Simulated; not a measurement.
**Geometry relaxation of NiGe (part 2 of 2)**

NiGe (2 atoms in the cell); DFT r2SCAN, scalar-relativistic, plane waves, PAW, spin-polarised; cutoff 500 eV, 18×18×18 k-mesh, Gaussian smearing of 0.1 eV, collinear spins. The structure was built on a prototype by a generator; it need not be a known phase.

Geometry of the input (Å; fractional positions):
```
1.8649  1.8649  3.7298
1.8649  3.7298  1.8649
3.7298  1.8649  1.8649
Ni 0.0000  0.0000  0.0000
Ge 0.5000  0.5000  0.5000
```

### Output, continued
```
relax step   7: F+E_penalty+E_count = -10148.19562280 eV  Δ(F+E_penalty+E_count) = -1.576e-3 eV  max|allowed force component| = 4.746e-29 eV/Å  Δτ_max = 0.0000 Å  P = +0.007 GPa  Ω = 25.865 Å³  stress off target by 7.14e-2 GPa  SCF on the basis re-selected at this cell (its energy is not comparable with the rows above)  (13 SCF iters)
SCF 8 converged in 7 iterations: F = -10148.195623 eV  dr2 = 1.18e-8
relax step   8: F+E_penalty+E_count = -10148.19562280 eV  Δ(F+E_penalty+E_count) = +8.349e-9 eV  max|allowed force component| = 6.732e-29 eV/Å  Δτ_max = 0.0000 Å  P = +0.001 GPa  Ω = 25.871 Å³  energy of the carried Pulay correction = -5.343e-6 eV  (7 SCF iters, dr2 threshold 1.28e-8 eV, accepted)
iter 1 solved again at ethr=4.87e-9 eV; its pass at ethr=3.10e-3 eV (dr2=1.56e-6 eV) is discarded
SCF iter   1: F=—  HF=-10148.195627 eV  |F-HF|=—  |Δ(HF+E_count)|=         —  Δρ=2.83e-5 (↑2.83e-5 ↓2.82e-5)  dr2=5.02e-7  dr2_τ=5.01e-10  dr2_m=6.46e-14  M=-0.000 μB ∫|m|=0.000 μB  β_m=1.00  ethr=4.87e-9  ⟨swp⟩=4.0  Hψ=180891  notcnv=0
preconditioner: auto → none  [metal: Δε(μ)=0.003 eV  Ē_g=19.837 eV  σ=0.100 eV  W_gap=0.01  n_scr=2 (ndim 8)  ℏωp=35.8 eV  f_vac=0.000  D(μ)=1.50/eV (n_scr^D=14)]
SCF iter   2: F=—  HF=-10148.195628 eV  |F-HF|=—  |Δ(HF+E_count)|=   3.01e-7  Δρ=3.38e-5 (↑3.38e-5 ↓3.38e-5)  dr2=7.44e-7  dr2_τ=1.68e-9  dr2_m=1.90e-14  M=-0.000 μB ∫|m|=0.000 μB  β_m=1.00  ethr=1.57e-9  ⟨swp⟩=2.0  Hψ=32752  notcnv=0  κ⁻¹=1.0e0(r=1)
SCF iter   3: F=—  HF=-10148.195628 eV  |F-HF|=—  |Δ(HF+E_count)|=   1.80e-7  Δρ=1.45e-5 (↑1.45e-5 ↓1.45e-5)  dr2=1.36e-7  dr2_τ=1.08e-10  dr2_m=3.61e-14  M=-0.000 μB ∫|m|=0.000 μB  β_m=1.00  ethr=1.57e-9  ⟨swp⟩=2.0  Hψ=28936  notcnv=0  κ⁻¹=2.0e-4(r=2)
SCF iter   4: F=—  HF=-10148.195627 eV  |F-HF|=—  |Δ(HF+E_count)|=   3.75e-8  Δρ=5.50e-6 (↑5.48e-6 ↓5.50e-6)  dr2=1.88e-8  dr2_τ=1.59e-11  dr2_m=2.64e-14  M=-0.000 μB ∫|m|=0.000 μB  β_m=1.00  ethr=4.25e-10  ⟨swp⟩=2.0  Hψ=27572  notcnv=0  κ⁻¹=2.7e-5(r=3)
SCF iter   5: F=—  HF=-10148.195627 eV  |F-HF|=—  |Δ(HF+E_count)|=   4.14e-9  Δρ=3.21e-6 (↑3.19e-6 ↓3.21e-6)  dr2=6.21e-9  dr2_τ=5.96e-12  dr2_m=2.84e-14  M=-0.000 μB ∫|m|=0.000 μB  β_m=1.00  ethr=5.86e-11  ⟨swp⟩=1.0  Hψ=24368  notcnv=0  κ⁻¹=1.1e-6(r=4)
SCF iter   6: F=—  HF=-10148.195627 eV  |F-HF|=—  |Δ(HF+E_count)|=   1.27e-9  Δρ=1.23e-6 (↑1.21e-6 ↓1.23e-6)  dr2=8.14e-10  dr2_τ=1.25e-12  dr2_m=2.00e-14  M=-0.000 μB ∫|m|=0.000 μB  β_m=1.00  ethr=1.94e-11  ⟨swp⟩=1.0  Hψ=24376  notcnv=0  κ⁻¹=1.3e-7(r=5)
SCF iter   7: F=—  HF=-10148.195627 eV  |F-HF|=—  |Δ(HF+E_count)|=  3.20e-10  Δρ=1.13e-6 (↑1.11e-6 ↓1.13e-6)  dr2=7.10e-10  dr2_τ=8.79e-13  dr2_m=2.13e-14  M=-0.000 μB ∫|m|=0.000 μB  β_m=1.00  ethr=2.54e-12  ⟨swp⟩=1.1  Hψ=24442  notcnv=0  κ⁻¹=7.3e-8(r=6)
SCF iter   8: F=—  HF=-10148.195627 eV  |F-HF|=—  |Δ(HF+E_count)|=  1.67e-10  Δρ=1.07e-7 (↑1.04e-7 ↓1.07e-7)  dr2=3.62e-12  dr2_τ=9.15e-14  dr2_m=8.17e-16  M=-0.000 μB ∫|m|=0.000 μB  β_m=1.00  ethr=2.22e-12  ⟨swp⟩=1.0  Hψ=24363  notcnv=0  κ⁻¹=3.1e-8(r=7)
SCF iter   9: F=—  HF=-10148.195627 eV  |F-HF|=—  |Δ(HF+E_count)|=  1.04e-10  Δρ=1.77e-7 (↑1.77e-7 ↓1.77e-7)  dr2=2.53e-11  dr2_τ=1.87e-14  dr2_m=6.52e-17  M=-0.000 μB ∫|m|=0.000 μB  β_m=1.00  ethr=1.00e-12  ⟨swp⟩=1.0  Hψ=24360  notcnv=0  κ⁻¹=1.2e-8(r=8)
SCF iter  10: F=—  HF=-10148.195627 eV  |F-HF|=—  |Δ(HF+E_count)|=  8.55e-11  Δρ=2.16e-7 (↑2.16e-7 ↓2.11e-7)  dr2=3.19e-11  dr2_τ=1.04e-14  dr2_m=1.91e-15  M=-0.000 μB ∫|m|=0.000 μB  β_m=0.64  ethr=1.00e-12  ⟨swp⟩=1.0  Hψ=24360  notcnv=0  κ⁻¹=1.8e-8(r=8)
SCF iter  11: F=—  HF=-10148.195627 eV  |F-HF|=—  |Δ(HF+E_count)|=  9.09e-12  Δρ=9.53e-9 (↑9.53e-9 ↓8.16e-9)  dr2=2.58e-14  dr2_τ=4.13e-16  dr2_m=4.66e-15  M=-0.000 μB ∫|m|=0.000 μB  β_m=1.00  ethr=1.00e-12  ⟨swp⟩=1.0  Hψ=24416  notcnv=0  κ⁻¹=5.7e-8(r=8)
SCF iter  12: F=-10148.195627 eV  HF=-10148.195627 eV  |F-HF|=3.64e-12  |Δ(HF+E_count)|=  5.46e-12  Δρ=8.29e-8 (↑8.11e-8 ↓8.29e-8)  dr2=5.79e-12  dr2_τ=6.70e-15  dr2_m=2.03e-16  M=-0.000 μB ∫|m|=0.000 μB  ethr=1.00e-12  ⟨swp⟩=3.8  Hψ=92803  notcnv=0
the starting moments were not kept: the SCF closed with an absolute magnetisation of 1.0e-7 μB, where they sum to 0.1 μB in size (1 site). That is at most 0.1 of that sum. Measured as dr2_m measures the in/out step, that magnetisation stands 2.1e-14 eV from none, at or under the dr2_threshold of 2.0e-11 eV: it is no larger than a step whose dr2_m would equal this threshold.
SCF 9 converged in 12 iterations: F = -10148.195627 eV  dr2 = 5.79e-12
relax step   9: F+E_penalty+E_count = -10148.19562749 eV  Δ(F+E_penalty+E_count) = -4.690e-6 eV  max|allowed force component| = 3.787e-29 eV/Å  Δτ_max = 0.0000 Å  P = +0.001 GPa  Ω = 25.871 Å³  stress off target by 2.11e-3 GPa  SCF on the basis re-selected at this cell (its energy is not comparable with the rows above)  (12 SCF iters)
```

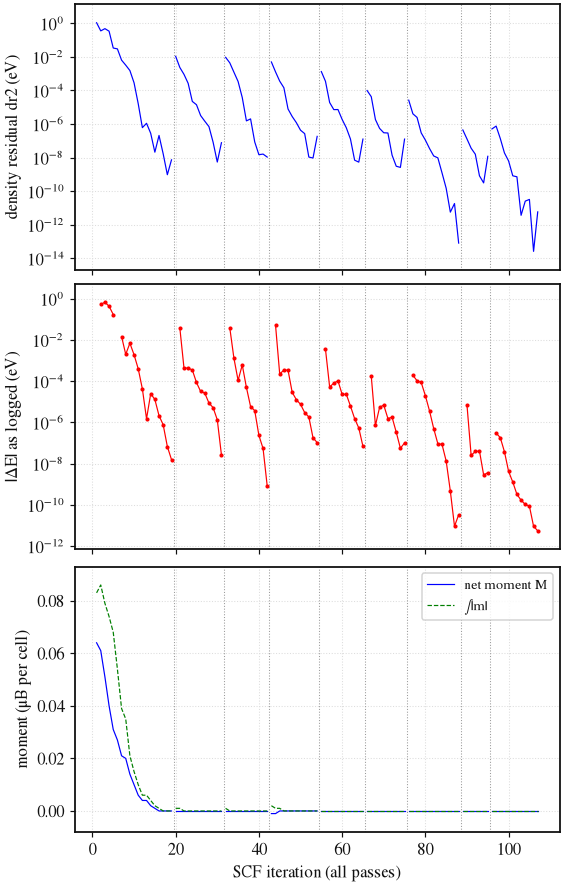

*Convergence of the self-consistent field: density residual dr2, size of the energy change and magnetic moment against the SCF iteration. The dotted lines part the SCF passes of the relaxation: geometry steps, rejected trials and re-solves on a re-selected basis.*

The 9 passes take 7 to 19 iterations each, 107 in all. The net moment stays at 0.0 μB per cell, and ∫|m| falls to zero.

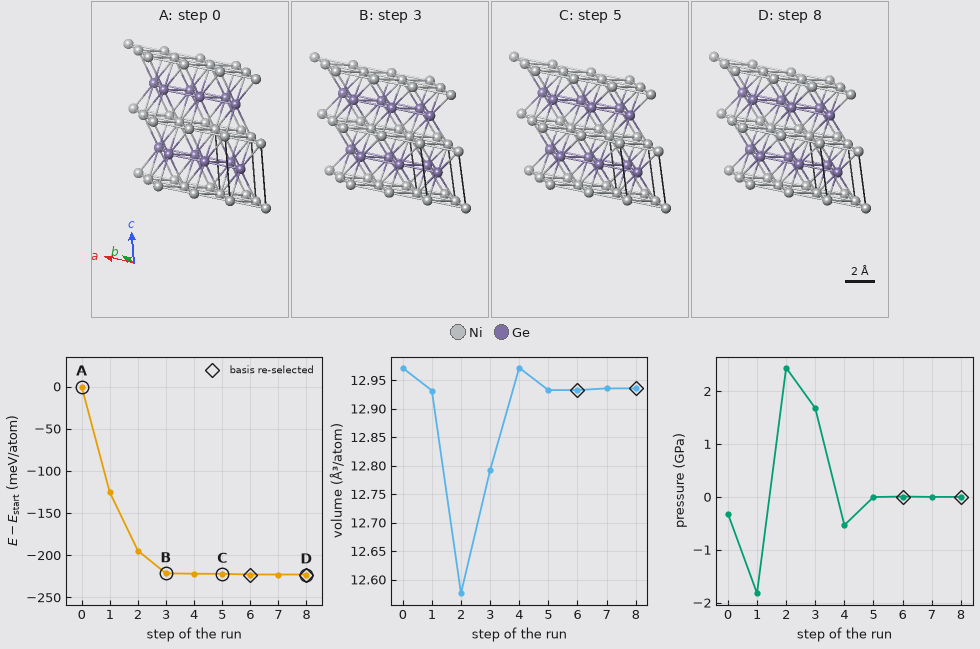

*Frames of the relaxation (ball-and-stick view of the reduced cell, repeated 3 × 2 × 2, seen slightly off an axis) above the curves, on which the letters mark them (the first geometry is step 0 here and step 1 in the log).*

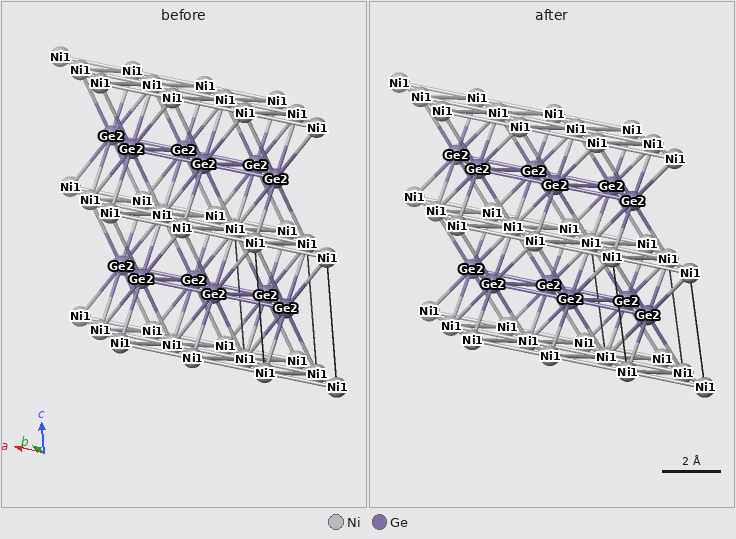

*Before (left) and after (right) the relaxation, at one scale (ball-and-stick view of the reduced cell, repeated 3 × 2 × 2, seen slightly off an axis).*

The atoms keep their places relative to the cell (all moves are under 0.005 Å). The drawn cell changes as follows: a = b 2.637 → 2.832 Å (+7.4 %), c 4.568 → 4.069 Å (−10.9 %), α 73.2° → 69.6°, β 73.2° → 69.6°; the volume changes by −0.3 %. Among the contacts that change: Ni1–Ni1 2.637 → 2.832 Å, Ge2–Ge2 2.637 → 2.832 Å, Ni1–Ge2 2.637 → 2.478 Å. The space group stays R-3m (No. 166). After 6 geometry steps the energy has fallen by 223 meV per atom. All forces vanish by symmetry, so only the cell relaxes. The pressure goes from −0.31 to 0.00 GPa. The energy change given includes the shifts at the re-selections in mid-walk, which come without any move. A last SCF at the same geometry on a re-selected plane-wave basis shifts the energy by next to nothing (0.0 meV per atom). (Atoms are counted from 1 in the order of the input.)

```
basis re-selected at this cell: Δ(F+E_penalty+E_count) = -4.690e-6 eV, ΔP = -0.000 GPa vs the last step (what re-selecting the basis moved, of the pressure what is left beyond the Pulay correction that the steps carried, after the strain that the cell walked since its last selection, with what the two solves' SCF thresholds leave and, on support functions, any second-order correction that the steps lacked; it is no measure of the basis error at this ecutwfc). This SCF's stress stands 2.11e-3 GPa from its target on what of the cell is left free (relax.cell.stress_tol is 5.00e-2 GPa) and its largest allowed force component is 3.79e-29 eV/Å (relax.f_tol is 1.00e-2 eV/Å): within both
SCF converged after 12 iterations
Stability not checked: this state was not tested for a lower state beside it, because the mixer in use, unlike msr1, does not test its closes by its own steps (another_mixer; see scf.mixing.algorithm and scf.lower_state_search)
Magnetization: -0.0000 μB (16.0000 up, 16.0000 down)
Absolute magnetization: 0.0000 μB (∫|ρ↑−ρ↓|, with the PAW one-centre terms)
Spin contamination: 0.0000 ħ² per cell (⟨S²⟩ above its minimum at these occupations)
Per-site moments (μB) at R_I (Å): [(-8.594832171017573e-8, 1.0223734787777072), (-6.037275467937344e-9, 1.0223734787777072)]
Free energy (F): -10148.195627 eV
Harris-Foulkes:  -10148.195627 eV  (|F-HF|=3.64e-12)
Internal energy: -10148.188131 eV  (E = F + TS)
E sigma→0 (E₀):  -10148.191879 eV
Entropy (-TS):   -0.007497 eV (-3.748 meV/atom)
Fermi energy:    16.158054 eV
--- Per-component energies (eV) ---
  E_band       = -398.126599
  E_kinetic    = 397.207817
  E_local      = -5663.351869  (includes V_loc(G=0)·N_el)
  E_nonlocal   = 1066.180957
  E_hartree    = 2435.697304
  E_xc         = -148.454862
  E_vxc        = -185.871440  (∫ρ·V_xc dr)
  E_paw        = -3683.801113  (= ΣΔE_a)
  E_vpaw       = -896.268213  (= ΣTr[D̂ρ^β])
  E_aug_tail   = 0.000258  (compensation charges beyond the density's cutoff)
  E_vtau       = 12.581462  (kinetic-family band-sum trace: ∫τ·v_τ [+ j·A + Jᵃ·Aᵃ] dr)
  E_ewald      = -4550.280788
  E_core_change = -1.385834  (= ΣΔE_core)
  E_smearing   = -0.007497  (= −TS)
  E_closure    = -0.000000  (closes the sum)
  Σ components = -10148.195627   (vs F -10148.195627, Δ=0.00e0)
--- Forces (eV/Å), atoms counted from 1 ---
  atom   1  Ni    -0.00000000     0.00000000    -0.00000000
  atom   2  Ge     0.00000000     0.00000000    -0.00000000
  max |Σ_I F_I| component: 8.41e-29 eV/Å
--- Stress (GPa, compression-positive) ---
        0.001049      -0.001059      -0.001059
       -0.001059       0.001049      -0.001059
       -0.001059      -0.001059       0.001049
  P = ⅓ Tr σ = 0.0010 GPa (0.010 kbar)
--- Band table (eV; the first three rows and the last of 1160) ---
  k-point 0 ↑: bands = ["-90.7293", "-49.8624", "-49.5565", "-49.5565", "-9.3854", "-9.3854", "-9.2982", "-9.2190", "-9.2190", "1.9010", "12.4868", "13.1803", "14.1807", "14.1807", "14.4706", "14.4706", "19.1688", "25.7217", "25.7217", "32.1432", "32.1663"]
  k-point 1 ↑: bands = ["-90.7292", "-49.8622", "-49.5577", "-49.5568", "-9.3864", "-9.3809", "-9.2951", "-9.2215", "-9.2195", "1.9856", "12.4875", "13.1184", "14.1621", "14.2096", "14.4521", "14.6172", "19.2265", "25.0158", "25.5286", "30.6331", "32.5194"]
  k-point 2 ↑: bands = ["-90.7288", "-49.8618", "-49.5613", "-49.5577", "-9.3897", "-9.3678", "-9.2857", "-9.2289", "-9.2210", "2.2394", "12.4548", "13.0521", "14.0855", "14.2939", "14.3984", "14.9769", "19.4108", "23.3708", "25.0568", "29.4687", "31.1005"]
  k-point 579 ↓: bands = ["-90.7293", "-49.8632", "-49.5566", "-49.5566", "-9.3838", "-9.3838", "-9.2895", "-9.2143", "-9.2143", "3.2467", "7.7221", "13.5780", "14.0665", "14.0665", "14.4711", "14.4711", "26.4510", "26.4510", "28.8398", "30.2031", "30.2031"]
--- Relaxed structure (7 steps of the walk, 7 accepted, 2 SCFs on fresh bases) ---
  F+E_penalty+E_count = -10148.19562749 eV   max|allowed force component| = 3.787e-29 eV/Å   (the final SCF, on the basis selected at the relaxed cell)
  cell:  # Å, volume = 25.8712 Å³
    - [1.4835573451646553, 1.4835573451646553, 3.4858559201261707]
    - [1.483557345164655, 3.4858559201261703, 1.4835573451646553]
    - [3.4858559201261703, 1.483557345164655, 1.4835573451646553]
  atoms:
    - { symbol: Ni, position: [5.997371532724372e-34, 9.875492496934479e-34, -2.5920478400178243e-33] }
    - { symbol: Ge, position: [0.49999999999999967, 0.5, 0.5] }
--- Löwdin populations: 2 sites ---
  site symbol       q [e]    m [muB]
     0     Ni     17.4969    -0.0000
     1     Ge     14.3283    -0.0000
  spilling = 0.005465 (of n_electrons = 32.000000)
```

### File populations.tsv
```
# site	symbol	l	j	q_up	q_dn
# orbitals = lowdin
# n_electrons = 32.000000
# spilling = 0.005465
0	Ni	0_3S	-	0.995293	0.995293
0	Ni	0_4S	-	0.274453	0.274453
0	Ni	1_3P	-	2.997806	2.997806
0	Ni	2_3D	-	4.480876	4.480876
1	Ge	0_4S	-	0.743780	0.743780
1	Ge	1_4P	-	1.421693	1.421693
1	Ge	2_3D	-	4.998656	4.998656
```

### Trajectory as extended XYZ (Å, eV, eV/Å), 9 frames, from step=1 to step=9
```
2
Lattice="1.8649 1.8649 3.7298 1.8649 3.7298 1.8649 3.7298 1.8649 1.8649" Properties=species:S:1:pos:R:3:forces:R:3 step=1 energy=-10147.75003 pressure_GPa=-0.31
Ni    0.0000    0.0000    0.0000    0.0000   0.0000   0.0000
Ge    3.7298    3.7298    3.7298    0.0000   0.0000   0.0000
2
Lattice="1.7289 1.7289 3.6381 1.7289 3.6381 1.7289 3.6381 1.7289 1.7289" Properties=species:S:1:pos:R:3:forces:R:3 step=2 energy=-10148.00059 pressure_GPa=-1.82
Ni    0.0000    0.0000    0.0000    0.0000   0.0000   0.0000
Ge    3.5479    3.5479    3.5479    0.0000   0.0000   0.0000
2
Lattice="1.5998 1.5998 3.5327 1.5998 3.5327 1.5998 3.5327 1.5998 1.5998" Properties=species:S:1:pos:R:3:forces:R:3 step=3 energy=-10148.13902 pressure_GPa=2.44
Ni    0.0000    0.0000    0.0000    0.0000   0.0000   0.0000
Ge    3.3661    3.3661    3.3661    0.0000   0.0000   0.0000
2
Lattice="1.4808 1.4808 3.4745 1.4808 3.4745 1.4808 3.4745 1.4808 1.4808" Properties=species:S:1:pos:R:3:forces:R:3 step=4 energy=-10148.19285 pressure_GPa=1.68
Ni    0.0000    0.0000    0.0000    0.0000   0.0000   0.0000
Ge    3.2181    3.2181    3.2181    0.0000   0.0000   0.0000
2
Lattice="1.4896 1.4896 3.4919 1.4896 3.4919 1.4896 3.4919 1.4896 1.4896" Properties=species:S:1:pos:R:3:forces:R:3 step=5 energy=-10148.19379 pressure_GPa=-0.53
Ni    0.0000    0.0000    0.0000    0.0000   0.0000   0.0000
Ge    3.2356    3.2356    3.2356    0.0000   0.0000   0.0000
2
Lattice="1.4848 1.4848 3.4864 1.4848 3.4864 1.4848 3.4864 1.4848 1.4848" Properties=species:S:1:pos:R:3:forces:R:3 step=6 energy=-10148.19405 pressure_GPa=-0.00
Ni    0.0000    0.0000    0.0000    0.0000   0.0000   0.0000
Ge    3.2280    3.2280    3.2280    0.0000   0.0000   0.0000
2
Lattice="1.4848 1.4848 3.4864 1.4848 3.4864 1.4848 3.4864 1.4848 1.4848" Properties=species:S:1:pos:R:3:forces:R:3 step=7 energy=-10148.19562 pressure_GPa=0.01
Ni    0.0000    0.0000    0.0000    0.0000   0.0000   0.0000
Ge    3.2280    3.2280    3.2280    0.0000   0.0000   0.0000
2
Lattice="1.4836 1.4836 3.4859 1.4836 3.4859 1.4836 3.4859 1.4836 1.4836" Properties=species:S:1:pos:R:3:forces:R:3 step=8 energy=-10148.19562 pressure_GPa=0.00
Ni    0.0000    0.0000    0.0000    0.0000   0.0000   0.0000
Ge    3.2265    3.2265    3.2265    0.0000   0.0000   0.0000
2
Lattice="1.4836 1.4836 3.4859 1.4836 3.4859 1.4836 3.4859 1.4836 1.4836" Properties=species:S:1:pos:R:3:forces:R:3 step=9 energy=-10148.19563 pressure_GPa=0.00
Ni    0.0000    0.0000    0.0000    0.0000   0.0000   0.0000
Ge    3.2265    3.2265    3.2265    0.0000   0.0000   0.0000
```

### Key numbers

| quantity | value |
| --- | --- |
| outcome | converged |
| space group (tolerance 0.01 Å) | R-3m (166) |
| electrons treated | 32 |
| free energy | −10148.1956 eV |
| Fermi energy | 16.158 eV |
| gap on the k-point mesh | none (metallic) |
| net moment of the cell | 0.00 μB |
| integrated absolute moment | 0.00 μB |
| pressure | 0.00 GPa |
| final volume | 25.87 Å³ |
| largest force (length of the vector) at the end | under 0.001 eV/Å |
| final cell | a = 4.069 Å, b = 4.069 Å, c = 4.069 Å, α = 40.73°, β = 40.73°, γ = 40.73° |
| wall time | 21 min |
| peak memory | 1 GiB |

The electronic state found may not be the lowest one. The program warns: starting moments were lost or changed.

Hardware: one thread of Intel Xeon Platinum 8259CL (Skylake/Cascade Lake). The host was shared with other jobs. The program was a development build.
